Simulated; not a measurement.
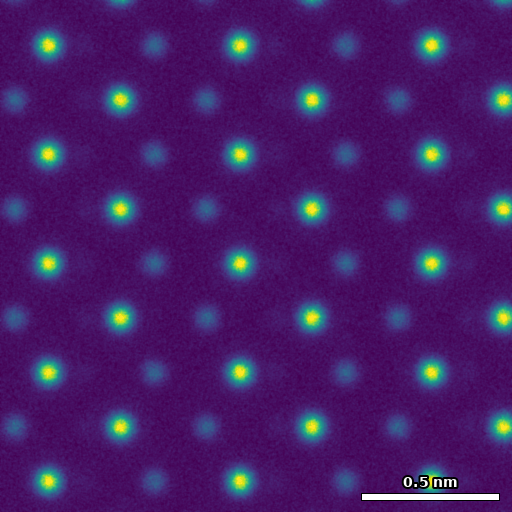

Z-contrast image of a crystal. The image is simulated as a sum over atoms of Z^1.6, blurred by a 0.64 Å probe (no channelling). The probe carries 15 % of its weight in a tail 2.5 times as wide. The display is stretched by a gamma of 0.8; percentages refer to the linear signal. Shot noise was added.

Q: Measure the repeat of the pattern.

A: The pattern repeats on a rectangular net of 4.0 × 7.1 Å.

Q: What is the plane group of the image?

A: p2mg: mirror lines in one direction, glide lines across them, twofold points on the glide lines.

The crystal is ThSeO (P4/nmm, No. 129) seen along [100]. Model: the end point of a relaxation at fixed volume with the program, DFT PBE, scalar-relativistic, plane waves, PAW.

The PBE fixed-volume relaxation behind this (6 atoms in its input) needed 6.5 s (wall time) on 8 threads of Arm Neoverse V1. The host was shared with other jobs. The program was a development build.
